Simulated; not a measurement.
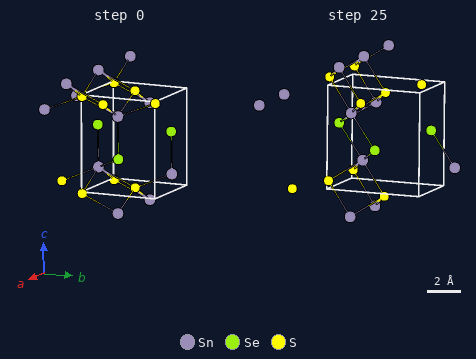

The structure of a crystal of SnSeS (built on the CaClF-129 type type) before (left) and after (right) a relaxation, at one scale.

The picture is a ball-and-stick view of the cell of the calculation, seen slightly off an axis.

Case: shaken.

Level of theory: DFT, PBEsol, plane waves, PAW.

Input
```yaml
crystal:
  lattice:
    - [4.8134818908, -0.0238415668, 0.0090114785]
    - [-0.0238415668, 4.8612614041, -0.0303128679]
    - [0.0111674635, -0.0375651837, 6.0178305908]
  atoms:
    - { symbol: Sn, position: [-0.0147208818, 0.4895186327, 0.8101761887] }
    - { symbol: Sn, position: [0.4975608237, 0.0118310395, 0.1852700426] }
    - { symbol: Se, position: [0.5030218984, 0.005905613, 0.6236235668] }
    - { symbol: Se, position: [-0.0179378646, 0.4951746994, 0.3681352355] }
    - { symbol: S, position: [0.4944620702, 0.5103204475, 0.0070585562] }
    - { symbol: S, position: [0.0078498934, 0.010980258, -0.0154643206] }
kpoints:
  mp_grid: { grid: [4, 4, 4] }
hamiltonian:
  xc: pbesol
scf:
  occupations: { method: fermi_dirac, width: 0.05 }
relax:
  f_tol: 0.01
  cell: {}
  max_steps: 120
output:
  write_density: true
  write_potential: true
  elf: true
  volumetric_format: npy
```

Command:
```bash
dft run input.yaml --threads 2 --pin off --max-ram 2211MiB --backend cpu --events-out ev --progress --plain --runs-dir out
```

Summarise the run.

Sn2 moves most relative to the cell: 1.52 Å along [0 3 1]. By element the largest moves are Sn 1.52 Å, S 0.62 Å, Se 0.30 Å. The volume changes by +5.2 %, with a 4.814 → 3.765 Å (−21.8 %), b 4.861 → 6.109 Å (+25.7 %), c 6.018 → 6.444 Å (+7.1 %), α 90.7° → 89.3°, β 89.8° → 90.0°, γ 90.6° → 90.0°. Some distances before and after: Sn2–S5 2.651 → 5.136 Å, Sn1–S6 2.733 → 5.136 Å, Sn1–Se3 3.609 → 2.709 Å, Sn2–Se4 3.594 → 2.709 Å. New near contacts form: Sn1–Se3 (3.47 → 2.71 Å), Sn1–Se3 (3.61 → 2.71 Å), Sn2–Se4 (3.59 → 2.71 Å). Near contacts open: Sn1–S6 (2.73 → 5.14 Å), Sn2–S5 (2.65 → 5.14 Å). Among the angles between lasting bonds that change: Se4–Sn1–S6 115.5° → 178.6°, Sn1–S5–Sn1 127.4° → 92.9°, S5–Sn1–S5 127.4° → 92.9°. The space group (tolerance 0.01 Å) goes from P1 (No. 1) to P2_1/m (No. 11). Over 23 accepted moves (25 points after the start) the energy falls by 306 meV per atom. Largest force component: 0.8 eV/Å at the start, 0.0038 eV/Å at the end. The pressure goes from −2.16 to 0.02 GPa. At 2 points the geometry stayed and the basis and grid were re-selected for the new cell (energy shift of 4.9 meV per atom at most each time).

Limits of the set-up: without a dispersion correction the spacing of layers or molecules that only dispersion holds together is unreliable.

The PBEsol relaxation behind this (6 atoms in its input) needed 6.1 min (wall time) on 2 threads of Arm Neoverse V1, with a peak memory of 0.5 GiB. The host was shared with other jobs. The program was a development build.
